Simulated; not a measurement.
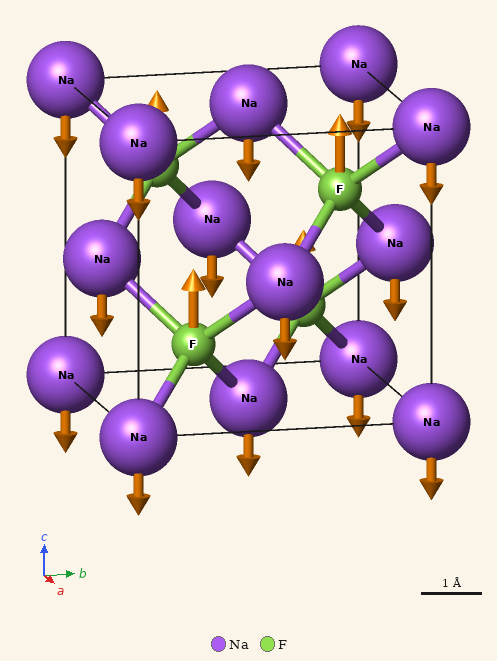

The lowest optical mode of a crystal of NaF (a generated structure) at a fixed volume, space group F-43m (No. 216), at the zone centre. The orange arrows are the displacements of the atoms (eigenvector over the root of the mass), of arbitrary overall length and sign. Style: ball-and-stick. Shown: the conventional cell (4 times the calculation's cell), slightly off an axis. Lengths and directions refer to the drawn axes.

The calculation used DFT r2SCAN+D3(BJ), scalar-relativistic, plane waves, PAW. Settings: plane-wave cutoff 500 eV; k-point mesh 8 × 8 × 8; occupations fixed; no spin polarisation.

Frequencies are those without the non-analytic (LO–TO) term.

Is the structure stable against all modes at this point?

Answer. Yes: this softest mode has a real frequency, and so have all others here. That speaks for this wave vector alone: the rest of the zone isn't judged here. This is the T₂ mode (triply degenerate; one member of the set is drawn) at 301 cm⁻¹, the only optical level, infrared- and Raman-active by symmetry. The F sublattice moves against the Na sublattice, along c; the kinetic energy is shared as F 55 %, Na 45 %. Its infrared intensity is 6.2 (D/Å)²/amu for the set. The value is the transverse one; the longitudinal partner lies at 417 cm⁻¹.

Run time: the r2SCAN+D3(BJ) phonon run behind this needed 7.9 min (wall time) on one thread of Intel Xeon at 2.5 GHz (Skylake/Cascade Lake), with a peak memory of 2.3 GiB. Launch command: `dft run input.yaml --threads 1 --pin off --max-ram 2560MiB --backend cpu --events-out ev --progress --plain --runs-dir out`. The host was shared, and the program was a development build.
